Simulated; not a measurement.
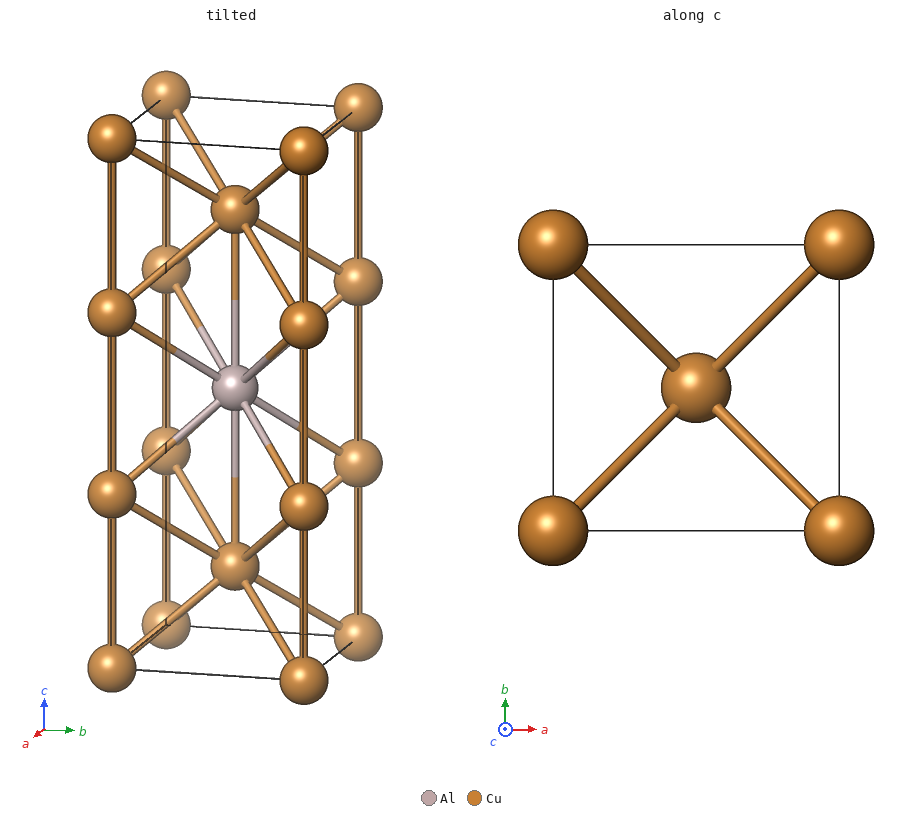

We look at a ball-and-stick model of the crystal slightly off an axis and along the c axis. The wireframe shows the conventional unit cell. Cell: a = 3.01 Å, b = 3.01 Å, c = 8.20 Å, α = 90.00°, β = 90.00°, γ = 90.00°.

The structure comes from a structure type filled with these elements by a generator (whether the compound takes this form wasn't checked). Earlier steps of the study, as a rule a relaxation of our own, may have changed the cell and positions, so they can lie some per cent off the listed ones. It was the input of a calculation with the program.

In words:

It has the composition AlCu$_{5}$. It is primitive tetragonal, space group P4/mmm (No. 123). The cell comprises 1 formula unit: 1 Al, 5 Cu. Counting contacts within bonding distance, the coordination numbers are Al 10 and Cu 10.

Electronic-structure method: unnamed code, DFT PBE, scalar-relativistic, plane waves, PAW. Parameters: plane-wave cutoff 420 eV, k-grid 12×12×6, Gaussian smearing of 0.1 eV, no spin polarisation.

Is the electronic structure metallic or gapped?

No gap: in this calculation bands cross the Fermi level.

Give the Bader charge of each element.

Al +1.42 e; Cu -0.64 to -0.01 e.

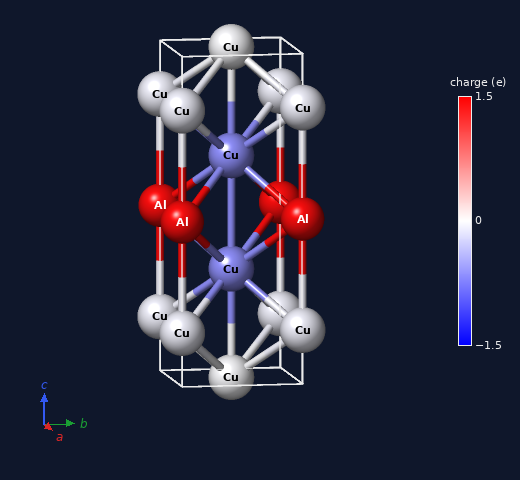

The atoms coloured by those charges. The run's cell of 6 atoms is drawn, so axes and origin can differ from the first picture.

Do the forces and the stress vanish for this geometry?

Yes. All forces vanish to within 0.01 eV/Å. The pressure is 0.0 GPa, close to zero.

The PBE single point behind this (6 atoms in its input) took 4.8 min (wall time) on one thread of Intel Xeon at 2.5 GHz (Skylake/Cascade Lake), with a peak memory of 0.79 GiB. Command: `dft run input.yaml --threads 1 --pin off --max-ram 2560MiB --backend cpu --events-out ev --progress --plain --runs-dir out`. The host was shared, so the time is rough. The program was a development build.
